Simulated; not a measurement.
Consider PtSe.

```
Pt Se
1.0
     5.28675    0.00000    0.00000
     0.00000    5.28675    0.00000
     0.00000    0.00000    5.28675
Pt Se
4 4
Direct
  0.50000 0.00000 0.00000
  0.00000 0.50000 0.00000
  0.00000 0.00000 0.50000
  0.50000 0.50000 0.50000
  0.00000 0.00000 0.00000
  0.50000 0.50000 0.00000
  0.50000 0.00000 0.50000
  0.00000 0.50000 0.50000
```

Space group Fm-3m; a generated structure, not necessarily the stable one; built by placing these elements on a known structure type.

Method: Kohn-Sham DFT of a periodic cell, PBE, built-in PAW.

Question: What can the converged valence pseudo-density and electron localisation function tell about the bonding?

Answer: Pt–Se (2.64 Å): the density is about 0.43 e/Å³ at the midpoint; the ELF is about 0.40 at the midpoint.

Question: Does the calculation give a band gap?

Answer: It has no gap at the Fermi level in this calculation; for some compounds with open d or f shells that is a failure of the functional, or of the magnetic order tried, and not a property.

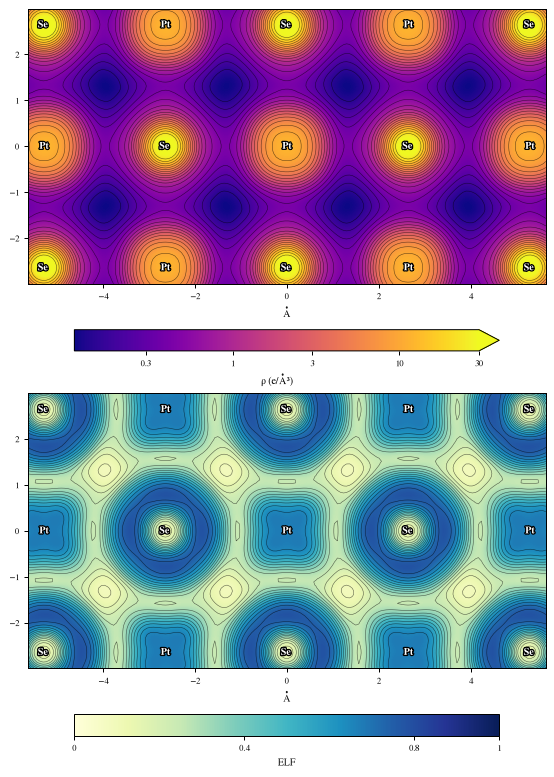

Computed valence pseudo-density and electron localisation function on the (001) plane of the conventional cell, in this order. 

Time and hardware: the PBE cell relaxation behind this (2 atoms in its input) took 5.4 s of wall time on 2 threads of Intel Xeon Platinum 8488C (Sapphire Rapids), with a peak memory of 0.4 GiB. Command: `dft run input.yaml --threads 2 --pin off --max-ram 5632MiB --backend cpu --events-out ev --progress --plain --runs-dir out`. The host was shared, and the program was a development build.
